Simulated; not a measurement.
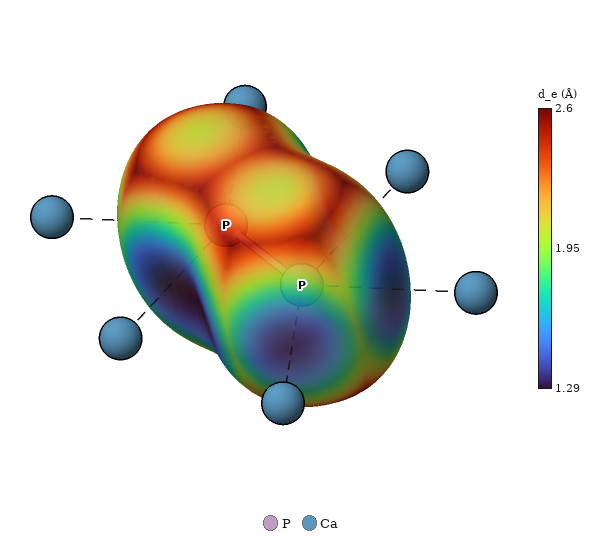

Hirshfeld surface computed for one P2 unit (covalently bonded non-metal atoms) in Ca3P2 (P2/m, No. 10), coloured by d_e. Dashed lines lead to the closest neighbours outside.

The surface is where the fragment's share of the procrystal density (the sum of the densities of spherically averaged neutral Hartree-Fock atoms) equals one half. d_i and d_e are the distances from the surface to the nearest nucleus inside and outside.

Origin of the cell: the input geometry of an electronic-structure calculation (not necessarily at equilibrium); the starting structure was generated, so it need not be a known form of this composition.

```xyz
5
Lattice="5.5298 0.0000 0.0000 0.0000 3.9032 0.0000 -1.3371 0.0000 7.4545" Properties=species:S:1:pos:R:3 pbc="T T T"
Ca    4.1665    0.0000    5.3353
Ca    2.7649    0.0000    0.0000
Ca    0.0262    0.0000    2.1191
P     1.4219    0.0000    4.5843
P     2.7707    0.0000    2.8702
```

Q: What is the shortest distance from the fragment to an atom outside it?

A: P–Ca, 2.83 Å.

Q: How is the surface shared among contacts (nearest atom inside ··· nearest atom outside)?

A: P···Ca 76 %, P···P 24 %. The surface faces 10 neighbours with more than 2 % of its area each: 6 Ca + 4 P.

Q: Give the size and shape of the surface.

A: It encloses about 41.4 Å³, has an area of about 62 Å² and a globularity of 0.94 (1 for a sphere).

Run time: the PBE single point behind this (5 atoms in its input) took 6.2 min on one thread of Intel Xeon at 2.5 GHz (Skylake/Cascade Lake), with a peak memory of 1.1 GiB. The command was `dft run input.yaml --threads 1 --pin off --max-ram 2560MiB --backend cpu --events-out ev --progress --plain --runs-dir out`. The host was shared, and the program was a development build.
